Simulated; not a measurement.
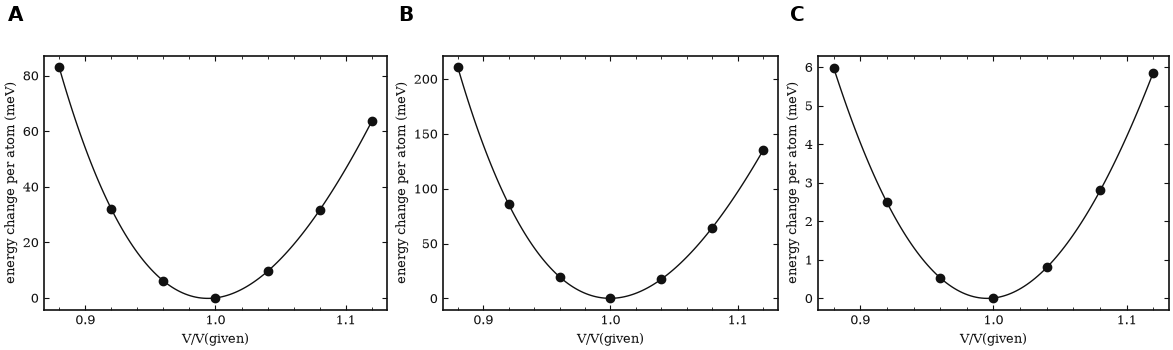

Each panel shows the energy change per atom against V/V(given) for one of these solids: Na, Fd-3m (No. 227), 55.5 Å³/atom; Ru, Pm-3m (No. 221), 15.5 Å³/atom; Te, P6/mmm (No. 191), 29.7 Å³/atom.

Method: plane-wave DFT, scalar-relativistic PAW made under PBE with cores redone for the functional, no dispersion; the given relaxed cell is scaled uniformly, energy at zero smearing counts from the unscaled cell, pressure at the given Fermi-Dirac smearing is positive in compression. Level: r2SCAN, no spin polarisation.

**Match the panels to the solids.**

A is Te (energy change per atom from 0.00 meV to 82.93 meV, V0 29.53 Å³/atom, B0 54.1 GPa); B is Ru (energy change per atom from 0 meV to 210 meV, V0 15.46 Å³/atom, B0 239 GPa); C is Na (energy change per atom from 0.00 meV to 5.99 meV, V0 55.26 Å³/atom, B0 2.39 GPa).

Timing: 21 timed runs behind this (r2SCAN equation of state) took 3.2 to 37 s of wall time each (median 8.8 s), on one thread of Intel Xeon Platinum 8259CL (Skylake/Cascade Lake). The hosts were shared, so the times are rough. The program was a development build.
